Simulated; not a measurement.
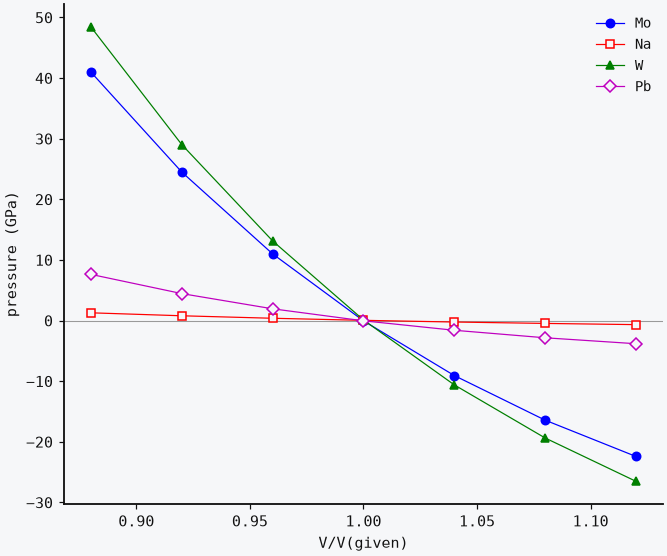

Plotted: pressure against V/V(given), with one curve for each element, for Mo, Na, Pb and W (all in space group P6_3/mmc (No. 194)).

How it was computed, with an electronic-structure code: plane-wave DFT, scalar-relativistic PAW made under PBE with cores redone for the functional, no dispersion; the given relaxed cell is scaled uniformly, energy at zero smearing counts from the unscaled cell, pressure at the given Fermi-Dirac smearing is positive in compression. Level: r2SCAN, no spin polarisation.

wave cutoff 500 eV; smearing width 0.1 eV.

Settings that differ: Mo: k mesh 15×15×7; Na: k mesh 11×11×6; W: k mesh 15×15×7; Pb: k mesh 12×12×6; V(given) differs: Mo 15.97 Å³/atom, Na 37.71 Å³/atom, W 16.31 Å³/atom, Pb 30.98 Å³/atom.

Q: Order the curves by fitted bulk modulus, smallest first.

A: Na 8, Pb 44, Mo 250, W 294 GPa.

Q: For Mo: what does the pressure do across the range?

A: It falls from 40.98 GPa at V/V(given) 0.88 to −22.43 GPa at 1.12, and changes sign near 1.00.

The computed values:

Mo:
```json
{"V/V(given)": "0.88", "pressure (GPa)": "40.98"}
{"V/V(given)": "0.92", "pressure (GPa)": "24.49"}
{"V/V(given)": "0.96", "pressure (GPa)": "10.99"}
{"V/V(given)": "1.00", "pressure (GPa)": "-0.05"}
{"V/V(given)": "1.04", "pressure (GPa)": "-9.08"}
{"V/V(given)": "1.08", "pressure (GPa)": "-16.44"}
{"V/V(given)": "1.12", "pressure (GPa)": "-22.43"}
```

Na:
```json
{"V/V(given)": "0.88", "pressure (GPa)": "1.27"}
{"V/V(given)": "0.92", "pressure (GPa)": "0.78"}
{"V/V(given)": "0.96", "pressure (GPa)": "0.37"}
{"V/V(given)": "1.00", "pressure (GPa)": "0.03"}
{"V/V(given)": "1.04", "pressure (GPa)": "-0.25"}
{"V/V(given)": "1.08", "pressure (GPa)": "-0.48"}
{"V/V(given)": "1.12", "pressure (GPa)": "-0.68"}
```

W:
```json
{"V/V(given)": "0.88", "pressure (GPa)": "48.42"}
{"V/V(given)": "0.92", "pressure (GPa)": "29.02"}
{"V/V(given)": "0.96", "pressure (GPa)": "13.13"}
{"V/V(given)": "1.00", "pressure (GPa)": "0.09"}
{"V/V(given)": "1.04", "pressure (GPa)": "-10.62"}
{"V/V(given)": "1.08", "pressure (GPa)": "-19.38"}
{"V/V(given)": "1.12", "pressure (GPa)": "-26.53"}
```

Pb:
```json
{"V/V(given)": "0.88", "pressure (GPa)": "7.61"}
{"V/V(given)": "0.92", "pressure (GPa)": "4.44"}
{"V/V(given)": "0.96", "pressure (GPa)": "1.93"}
{"V/V(given)": "1.00", "pressure (GPa)": "-0.05"}
{"V/V(given)": "1.04", "pressure (GPa)": "-1.61"}
{"V/V(given)": "1.08", "pressure (GPa)": "-2.85"}
{"V/V(given)": "1.12", "pressure (GPa)": "-3.83"}
```

Run times: 28 timed runs behind this (r2SCAN equation of state; inputs of 2 atoms) took 7.4 to 22 s of wall time each (median 11 s), on one thread of Intel Xeon Platinum 8259CL (Skylake/Cascade Lake). Launch command: `dft run input.yaml --threads 1 --pin off --max-ram 3584MiB --backend cpu --events-out ev --progress --plain --runs-dir out`. The hosts were shared, so the times are rough. The program was a development build.
